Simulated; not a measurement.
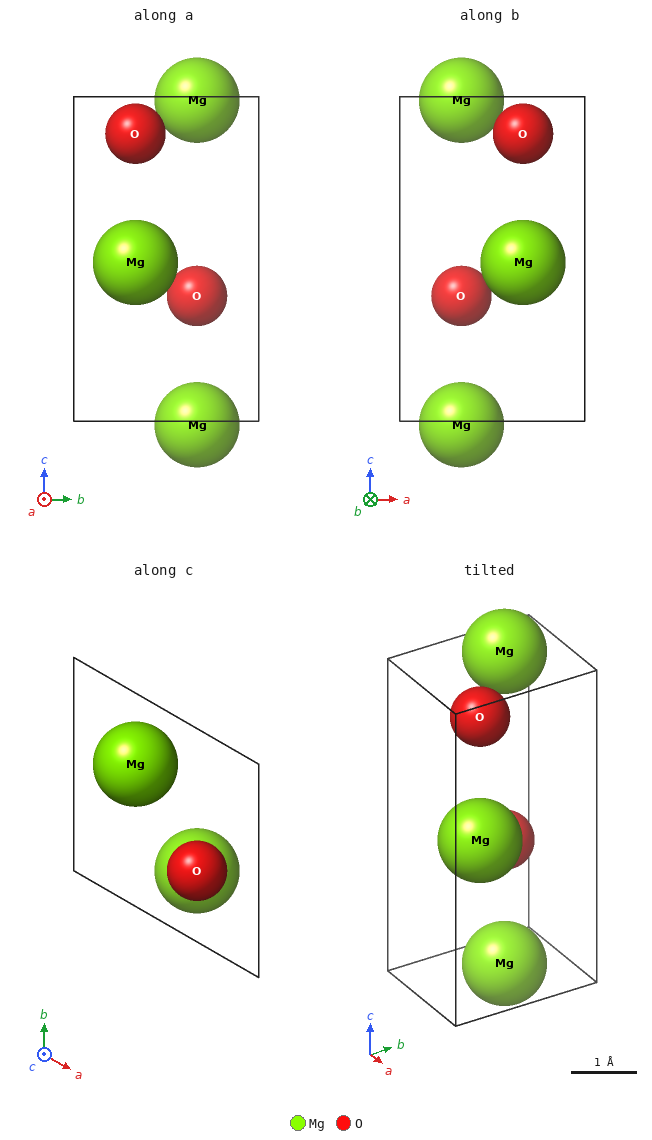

Spheres-only representation of a periodic structure, projected along the a axis, along the b axis, along the c axis and slightly off an axis. The conventional unit cell is drawn as a box.

Lattice parameters: a = 3.287 Å, b = 3.287 Å, c = 5.001 Å, α = 90.00°, β = 90.00°, γ = 120.00°.

> Write the structure as a table of Wyckoff sites, with free fractional coordinates to two decimals.

Space group P6_3mc (No. 186).
```csv
atom,site,x,y,z
Mg,2b,0.3333,0.6667,0.99
O,2b,0.3333,0.6667,0.39
```

The cell started as a structure type filled with these elements by a generator (whether the compound takes this form wasn't checked). Atoms and cell were optimised with the program, DFT, r2SCAN+rVV10, plane waves, PAW.

Timing: the r2SCAN+rVV10 relaxation behind this (4 atoms in its input) needed 17 s of wall time on 2 threads of AMD EPYC 7R13 (Zen 3), with a peak memory of 0.7 GiB. The host was shared, so the time is rough. The program was a development build.
